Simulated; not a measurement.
## Run report: SiO$_{2}$, geometry relaxation (part 1 of 3)

- system: SiO$_{2}$ (Pnnm, 6 atoms in the cell)
- method: DFT, PBEsol, plane waves, PAW, no spin polarisation

The structure was built on a prototype by a generator. Figures and captions count atoms from 1; the log counts them from 0 in places.

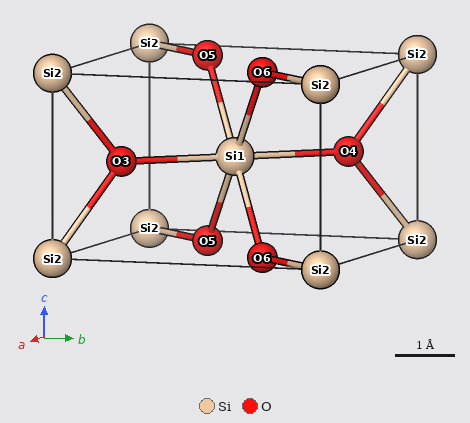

Fig. 1: The structure as given in the input (ball-and-stick view of the cell of the calculation, seen slightly off an axis; atoms are numbered from 1 in the order of the input). Near neighbours in the crystal (not all of them lie inside the picture): Si has 6 O at 2.09 to 2.10 Å; O has 3 Si at 2.09 to 2.10 Å.

Input
```yaml
crystal:
  lattice:
    - [4.8141637, 0.0, 0.0]
    - [0.0, 4.90847579, 0.0]
    - [0.0, 0.0, 3.20565525]
  atoms:
    - { symbol: Si, position: [0.5, 0.5, 0.5] }
    - { symbol: Si, position: [0.0, 0.0, 0.0] }
    - { symbol: O, position: [0.785832, 0.179816, 0.5] }
    - { symbol: O, position: [0.214168, 0.820184, 0.5] }
    - { symbol: O, position: [0.285832, 0.320184, 0.0] }
    - { symbol: O, position: [0.714168, 0.679816, 0.0] }
kpoints:
  mp_grid: { grid: [4, 4, 6] }
hamiltonian:
  xc: pbesol
scf:
  occupations: { method: fermi_dirac, width: 0.03 }
relax:
  f_tol: 0.01
  cell: {}
  max_steps: 120
output:
  write_density: true
  write_potential: true
  elf: true
  volumetric_format: npy
```

Launched with:
```bash
dft run input.yaml --threads 2 --pin off --max-ram 2211MiB --backend cpu --events-out ev --progress --plain --runs-dir out
```

The program's output
```
Engine: dft, aarch64-unknown-linux-gnu
Pseudopotentials: kind: paw
Pseudopotential: Si, paw, valence charge 4, recommended cutoff 420 eV (normal), Si.paw
Pseudopotential: O, paw, valence charge 6, recommended cutoff 420 eV (normal), O.paw
Functional definition: PBEsol
  exchange = pbesol_x
  correlation = pbesol_c
Crystal: 6 atoms, lattice volume = 75.750 Å³
Basis set: ecut = 420 eV, 1471 PW (Γ), exchange–correlation on 72×72×48 points (8 copies of the dense FFT grid, shifted against one another)
Bands: 22, of which v1, the nominal top of the filled ones, is band 16 counted from 1 (15 counted from 0)
Symmetry: 8 space group operations
Space group: Pnnm (ITA 58), of the structure as read, at distance tolerance 4.2e-5 Å
k-points: 36 of 96
Non-local potential: Si, projectors of the file, l = 0: 2, l = 1: 2, l = 2: 2
Non-local potential: O, projectors of the file, l = 0: 2, l = 1: 2, l = 2: 1
PAW form: soft (Blöchl's): semilocal exchange-correlation on the pseudo side does not see the compensation charge
PAW frozen core: Si, regenerated for the run's functional, and the local potential with it (the file was generated under x = pbe(κ = 0.804, μ = 0.2195149727645171), c = pbe(β = 0.06672455060314922))
PAW frozen core: O, regenerated for the run's functional, and the local potential with it (the file was generated under x = pbe(κ = 0.804, μ = 0.2195149727645171), c = pbe(β = 0.06672455060314922))
PAW one-centre angular grid: Si, 110 points (default); XC on 64 Gauss nodes
PAW one-centre angular grid: O, 110 points (default); XC on 64 Gauss nodes
Initial density: superposition of atomic densities (neutral atoms: chi_scale 0, normalization atom), corrected by the library's trained network
Initial wavefunctions: pseudopotential atomic-orbital guess
Functional: x = pbesol(κ = 0.804, μ = 0.12345679012345678), c = pbesol(β = 0.046)
SCF iter   1: F=—  HF=-3485.204887 eV  |F-HF|=—  |Δ(HF+E_count)|=         —  Δρ=1.55e-2  dr2=1.38e-1  ethr=1.77e-3  ⟨swp⟩=6.2  Hψ=4108  notcnv=0
preconditioner: auto → Resta (q_TF=auto, 2.363 Å⁻¹)  ε∞=4.9  [insulator: Δε(μ)=0.256 eV  Ē_g=12.211 eV  σ=0.030 eV  W_gap=0.97  n_scr=18 (ndim 8)  ℏωp=24.1 eV  f_vac=0.006  D(μ)=0.03/eV (n_scr^D=0)  ε∞_Penn≈4.9]
SCF iter   2: F=—  HF=-3485.172638 eV  |F-HF|=—  |Δ(HF+E_count)|=   3.22e-2  Δρ=4.66e-3  dr2=1.48e-2  ethr=4.30e-4  ⟨swp⟩=3.0  Hψ=1529  notcnv=0  defer=63
SCF iter   3: F=—  HF=-3485.169232 eV  |F-HF|=—  |Δ(HF+E_count)|=   3.41e-3  Δρ=9.88e-4  dr2=8.27e-4  ethr=4.64e-5  ⟨swp⟩=2.0  Hψ=1241  notcnv=0  defer=63
SCF iter   4: F=—  HF=-3485.169203 eV  |F-HF|=—  |Δ(HF+E_count)|=   2.93e-5  Δρ=1.36e-4  dr2=1.60e-5  ethr=2.58e-6  ⟨swp⟩=2.4  Hψ=1331  notcnv=0  defer=63
SCF iter   5: F=—  HF=-3485.169235 eV  |F-HF|=—  |Δ(HF+E_count)|=   3.22e-5  Δρ=3.00e-5  dr2=7.96e-7  ethr=5.00e-8  ⟨swp⟩=2.1  Hψ=1169  notcnv=0  defer=63
SCF iter   6: F=-3485.169236 eV  HF=-3485.169236 eV  |F-HF|=6.87e-8  |Δ(HF+E_count)|=   1.43e-6  Δρ=6.87e-6  dr2=4.82e-8  ethr=3.13e-10  ⟨swp⟩=8.9  Hψ=4950  notcnv=0
SCF 1 converged in 6 iterations: F = -3485.169236 eV  dr2 = 4.82e-8
  greatest PAW one-centre occupation: 0.859 electrons in one spin orbital (limit 2), on the O atom at site 5 (counted from 0), in its partial waves of l = 0
relax step   1: F+E_penalty+E_count = -3485.16923637 eV  Δ(F+E_penalty+E_count) = +0.000e0 eV  max|allowed force component| = 1.175e0 eV/Å  Δτ_max = 0.0000 Å  P = -52.557 GPa  Ω = 75.750 Å³  (6 SCF iters, dr2 threshold 1.00e-7 eV, accepted)
Crystal: 6 atoms, lattice volume = 66.013 Å³
Basis set: ecut = 420 eV, 1275 PW (Γ), exchange–correlation on 72×72×48 points (8 copies of the dense FFT grid, shifted against one another)
Initial density: handed on by an earlier stage of this run
Initial wavefunctions: those handed on with the density
iter 1 solved again at ethr=8.04e-4 eV; its pass at ethr=3.10e-3 eV (dr2=2.57e-1 eV) is discarded
SCF iter   1: F=—  HF=-3488.591783 eV  |F-HF|=—  |Δ(HF+E_count)|=         —  Δρ=2.09e-2  dr2=2.52e-1  ethr=8.04e-4  ⟨swp⟩=1.2  Hψ=4649  notcnv=0
preconditioner: auto → none  [insulator: Δε(μ)=0.813 eV  Ē_g=13.968 eV  σ=0.030 eV  W_gap=1.00  n_scr=10 (ndim 8)  ℏωp=25.9 eV  f_vac=0.000  D(μ)=0.00/eV (n_scr^D=0)  ε∞_Penn≈4.4]
SCF iter   2: F=—  HF=-3488.529917 eV  |F-HF|=—  |Δ(HF+E_count)|=   6.19e-2  Δρ=5.36e-3  dr2=1.30e-2  ethr=7.87e-4  ⟨swp⟩=2.1  Hψ=1388  notcnv=0
SCF iter   3: F=—  HF=-3488.529443 eV  |F-HF|=—  |Δ(HF+E_count)|=   4.74e-4  Δρ=1.76e-3  dr2=9.58e-4  ethr=4.05e-5  ⟨swp⟩=2.9  Hψ=1408  notcnv=0
SCF iter   4: F=—  HF=-3488.529683 eV  |F-HF|=—  |Δ(HF+E_count)|=   2.41e-4  Δρ=8.79e-5  dr2=2.09e-6  ethr=2.99e-6  ⟨swp⟩=2.0  Hψ=1362  notcnv=0
SCF iter   5: F=—  HF=-3488.529658 eV  |F-HF|=—  |Δ(HF+E_count)|=   2.51e-5  Δρ=1.78e-5  dr2=8.61e-8  ethr=6.54e-9  ⟨swp⟩=2.0  Hψ=1252  notcnv=0
SCF iter   6: F=-3488.529658 eV  HF=-3488.529658 eV  |F-HF|=2.56e-9  |Δ(HF+E_count)|=   9.35e-8  Δρ=2.00e-6  dr2=1.30e-9  ethr=2.69e-10  ⟨swp⟩=5.9  Hψ=4880  notcnv=0
SCF 2 converged in 6 iterations: F = -3488.529658 eV  dr2 = 1.30e-9
  greatest PAW one-centre occupation: 0.855 electrons in one spin orbital (limit 2), on the O atom at site 5 (counted from 0), in its partial waves of l = 0
relax step   2: F+E_penalty+E_count = -3488.52965835 eV  Δ(F+E_penalty+E_count) = -3.360e0 eV  max|allowed force component| = 1.058e0 eV/Å  Δτ_max = 0.0212 Å  P = -51.186 GPa  Ω = 66.013 Å³  energy of the carried Pulay correction = +4.475e-2 eV  (6 SCF iters, dr2 threshold 6.00e-7 eV, accepted)
Crystal: 6 atoms, lattice volume = 58.506 Å³
Basis set: ecut = 420 eV, 1153 PW (Γ), exchange–correlation on 72×72×48 points (8 copies of the dense FFT grid, shifted against one another)
iter 1 solved again at ethr=7.58e-4 eV; its pass at ethr=3.10e-3 eV (dr2=2.43e-1 eV) is discarded
SCF iter   1: F=—  HF=-3491.052045 eV  |F-HF|=—  |Δ(HF+E_count)|=         —  Δρ=2.27e-2  dr2=2.42e-1  ethr=7.58e-4  ⟨swp⟩=1.1  Hψ=4670  notcnv=0
preconditioner: auto → none  [insulator: Δε(μ)=2.266 eV  Ē_g=15.586 eV  σ=0.030 eV  W_gap=1.00  n_scr=10 (ndim 8)  ℏωp=27.5 eV  f_vac=0.000  D(μ)=0.00/eV (n_scr^D=0)  ε∞_Penn≈4.1]
SCF iter   2: F=—  HF=-3490.981069 eV  |F-HF|=—  |Δ(HF+E_count)|=   7.10e-2  Δρ=5.87e-3  dr2=1.18e-2  ethr=7.58e-4  ⟨swp⟩=2.1  Hψ=1385  notcnv=0
SCF iter   3: F=—  HF=-3490.980111 eV  |F-HF|=—  |Δ(HF+E_count)|=   9.58e-4  Δρ=1.99e-3  dr2=9.13e-4  ethr=3.68e-5  ⟨swp⟩=2.5  Hψ=1430  notcnv=0
SCF iter   4: F=—  HF=-3490.980296 eV  |F-HF|=—  |Δ(HF+E_count)|=   1.86e-4  Δρ=1.48e-4  dr2=5.89e-6  ethr=2.85e-6  ⟨swp⟩=2.0  Hψ=1368  notcnv=0
SCF iter   5: F=—  HF=-3490.980277 eV  |F-HF|=—  |Δ(HF+E_count)|=   1.95e-5  Δρ=2.63e-5  dr2=1.72e-7  ethr=1.84e-8  ⟨swp⟩=2.2  Hψ=1226  notcnv=0
SCF iter   6: F=-3490.980277 eV  HF=-3490.980277 eV  |F-HF|=2.53e-9  |Δ(HF+E_count)|=   1.48e-7  Δρ=3.40e-6  dr2=2.73e-9  ethr=5.37e-10  ⟨swp⟩=6.0  Hψ=5050  notcnv=0
SCF 3 converged in 6 iterations: F = -3490.980277 eV  dr2 = 2.73e-9
relax step   3: F+E_penalty+E_count = -3490.98027701 eV  Δ(F+E_penalty+E_count) = -2.451e0 eV  max|allowed force component| = 6.555e-1 eV/Å  Δτ_max = 0.0302 Å  P = -41.648 GPa  Ω = 58.506 Å³  energy of the carried Pulay correction = +8.369e-2 eV  (6 SCF iters, dr2 threshold 6.00e-7 eV, accepted)
Crystal: 6 atoms, lattice volume = 51.985 Å³
Basis set: ecut = 420 eV, 1029 PW (Γ), exchange–correlation on 72×72×48 points (8 copies of the dense FFT grid, shifted against one another)
iter 1 solved again at ethr=8.44e-4 eV; its pass at ethr=3.10e-3 eV (dr2=2.70e-1 eV) is discarded
SCF iter   1: F=—  HF=-3492.536610 eV  |F-HF|=—  |Δ(HF+E_count)|=         —  Δρ=2.55e-2  dr2=2.70e-1  ethr=8.44e-4  ⟨swp⟩=1.1  Hψ=4682  notcnv=0
preconditioner: auto → none  [insulator: Δε(μ)=4.139 eV  Ē_g=17.281 eV  σ=0.030 eV  W_gap=1.00  n_scr=10 (ndim 8)  ℏωp=29.1 eV  f_vac=0.000  D(μ)=0.00/eV (n_scr^D=0)  ε∞_Penn≈3.8]
SCF iter   2: F=—  HF=-3492.455987 eV  |F-HF|=—  |Δ(HF+E_count)|=   8.06e-2  Δρ=1.03e-2  dr2=3.05e-2  ethr=8.42e-4  ⟨swp⟩=2.2  Hψ=1515  notcnv=0
SCF iter   3: F=—  HF=-3492.447115 eV  |F-HF|=—  |Δ(HF+E_count)|=   8.87e-3  Δρ=3.26e-3  dr2=3.11e-3  ethr=9.52e-5  ⟨swp⟩=2.1  Hψ=1425  notcnv=0  defer=2
SCF iter   4: F=—  HF=-3492.446669 eV  |F-HF|=—  |Δ(HF+E_count)|=   4.46e-4  Δρ=7.99e-4  dr2=1.56e-4  ethr=9.73e-6  ⟨swp⟩=2.0  Hψ=1368  notcnv=0  defer=2
SCF iter   5: F=—  HF=-3492.446681 eV  |F-HF|=—  |Δ(HF+E_count)|=   1.18e-5  Δρ=9.94e-5  dr2=1.96e-6  ethr=4.88e-7  ⟨swp⟩=2.0  Hψ=1374  notcnv=0  defer=2
SCF iter   6: F=-3492.446682 eV  HF=-3492.446682 eV  |F-HF|=1.97e-8  |Δ(HF+E_count)|=   1.62e-6  Δρ=8.15e-6  dr2=1.18e-8  ethr=1.87e-9  ⟨swp⟩=8.1  Hψ=4966  notcnv=0
SCF 4 converged in 6 iterations: F = -3492.446682 eV  dr2 = 1.18e-8
  greatest PAW one-centre occupation: 0.857 electrons in one spin orbital (limit 2), on the O atom at site 5 (counted from 0), in its partial waves of l = 0
relax step   4: F+E_penalty+E_count = -3492.44668231 eV  Δ(F+E_penalty+E_count) = -1.466e0 eV  max|allowed force component| = 2.597e-1 eV/Å  Δτ_max = 0.0186 Å  P = -20.938 GPa  Ω = 51.985 Å³  energy of the carried Pulay correction = +1.213e-1 eV  (6 SCF iters, dr2 threshold 6.00e-7 eV, accepted)
Crystal: 6 atoms, lattice volume = 46.856 Å³
Basis set: ecut = 420 eV, 915 PW (Γ), exchange–correlation on 72×72×48 points (8 copies of the dense FFT grid, shifted against one another)
iter 1 solved again at ethr=9.11e-4 eV; its pass at ethr=3.10e-3 eV (dr2=2.92e-1 eV) is discarded
SCF iter   1: F=—  HF=-3492.855885 eV  |F-HF|=—  |Δ(HF+E_count)|=         —  Δρ=3.18e-2  dr2=2.92e-1  ethr=9.11e-4  ⟨swp⟩=1.1  Hψ=4791  notcnv=0
preconditioner: auto → none  [insulator: Δε(μ)=5.360 eV  Ē_g=18.651 eV  σ=0.030 eV  W_gap=1.00  n_scr=10 (ndim 8)  ℏωp=30.7 eV  f_vac=0.000  D(μ)=0.00/eV (n_scr^D=0)  ε∞_Penn≈3.7]
SCF iter   2: F=—  HF=-3492.771783 eV  |F-HF|=—  |Δ(HF+E_count)|=   8.41e-2  Δρ=1.35e-2  dr2=3.13e-2  ethr=9.11e-4  ⟨swp⟩=2.2  Hψ=1450  notcnv=0
SCF iter   3: F=—  HF=-3492.764905 eV  |F-HF|=—  |Δ(HF+E_count)|=   6.88e-3  Δρ=5.72e-3  dr2=5.02e-3  ethr=9.78e-5  ⟨swp⟩=2.1  Hψ=1423  notcnv=0
SCF iter   4: F=—  HF=-3492.764404 eV  |F-HF|=—  |Δ(HF+E_count)|=   5.00e-4  Δρ=1.75e-3  dr2=4.68e-4  ethr=1.57e-5  ⟨swp⟩=1.2  Hψ=890  notcnv=0
SCF iter   5: F=—  HF=-3492.764377 eV  |F-HF|=—  |Δ(HF+E_count)|=   2.70e-5  Δρ=2.67e-4  dr2=9.30e-6  ethr=1.46e-6  ⟨swp⟩=2.0  Hψ=1349  notcnv=0
SCF iter   6: F=-3492.764379 eV  HF=-3492.764379 eV  |F-HF|=2.68e-8  |Δ(HF+E_count)|=   2.00e-6  Δρ=2.30e-5  dr2=8.83e-8  ethr=1.87e-9  ⟨swp⟩=6.9  Hψ=5405  notcnv=0
SCF 5 converged in 6 iterations: F = -3492.764379 eV  dr2 = 8.83e-8
  greatest PAW one-centre occupation: 0.858 electrons in one spin orbital (limit 2), on the O atom at site 5 (counted from 0), in its partial waves of l = 0
relax step   5: F+E_penalty+E_count = -3492.76437927 eV  Δ(F+E_penalty+E_count) = -3.177e-1 eV  max|allowed force component| = 7.789e-1 eV/Å  Δτ_max = 0.1075 Å  P = +0.652 GPa  Ω = 46.856 Å³  energy of the carried Pulay correction = +1.536e-1 eV  (6 SCF iters, dr2 threshold 6.00e-7 eV, accepted)
Crystal: 6 atoms, lattice volume = 47.194 Å³
Basis set: ecut = 420 eV, 935 PW (Γ), exchange–correlation on 72×72×48 points (8 copies of the dense FFT grid, shifted against one another)
iter 1 solved again at ethr=1.42e-4 eV; its pass at ethr=3.10e-3 eV (dr2=4.55e-2 eV) is discarded
SCF iter   1: F=—  HF=-3492.843365 eV  |F-HF|=—  |Δ(HF+E_count)|=         —  Δρ=1.31e-2  dr2=4.62e-2  ethr=1.42e-4  ⟨swp⟩=1.5  Hψ=4733  notcnv=0
preconditioner: auto → none  [insulator: Δε(μ)=5.339 eV  Ē_g=18.493 eV  σ=0.030 eV  W_gap=1.00  n_scr=10 (ndim 8)  ℏωp=30.6 eV  f_vac=0.000  D(μ)=0.00/eV (n_scr^D=0)  ε∞_Penn≈3.7]
SCF iter   2: F=—  HF=-3492.826091 eV  |F-HF|=—  |Δ(HF+E_count)|=   1.73e-2  Δρ=5.15e-3  dr2=4.34e-3  ethr=1.42e-4  ⟨swp⟩=2.3  Hψ=1459  notcnv=0
SCF iter   3: F=—  HF=-3492.825204 eV  |F-HF|=—  |Δ(HF+E_count)|=   8.86e-4  Δρ=1.25e-3  dr2=1.99e-4  ethr=1.36e-5  ⟨swp⟩=2.6  Hψ=1376  notcnv=0
SCF iter   4: F=—  HF=-3492.825219 eV  |F-HF|=—  |Δ(HF+E_count)|=   1.42e-5  Δρ=4.90e-4  dr2=6.22e-5  ethr=6.21e-7  ⟨swp⟩=2.0  Hψ=1287  notcnv=0
SCF iter   5: F=-3492.825201 eV  HF=-3492.825201 eV  |F-HF|=4.91e-9  |Δ(HF+E_count)|=   1.80e-5  Δρ=4.99e-5  dr2=2.81e-7  ethr=1.87e-9  ⟨swp⟩=7.8  Hψ=5965  notcnv=0
SCF 6 converged in 5 iterations: F = -3492.825201 eV  dr2 = 2.81e-7
relax step   6: F+E_penalty+E_count = -3492.82520068 eV  Δ(F+E_penalty+E_count) = -6.082e-2 eV  max|allowed force component| = 2.422e-1 eV/Å  Δτ_max = 0.0479 Å  P = +1.138 GPa  Ω = 47.194 Å³  energy of the carried Pulay correction = +1.514e-1 eV  (5 SCF iters, dr2 threshold 6.00e-7 eV, accepted)
Crystal: 6 atoms, lattice volume = 47.304 Å³
Basis set: ecut = 420 eV, 917 PW (Γ), exchange–correlation on 72×72×48 points (8 copies of the dense FFT grid, shifted against one another)
iter 1 solved again at ethr=9.16e-6 eV; its pass at ethr=3.10e-3 eV (dr2=2.93e-3 eV) is discarded
```

Cost: the PBEsol relaxation behind this (6 atoms in its input) took 19 s (wall time) on 2 threads of Arm Neoverse V2, with a peak memory of 0.36 GiB. The host was shared, so the time is rough. The program was a development build.
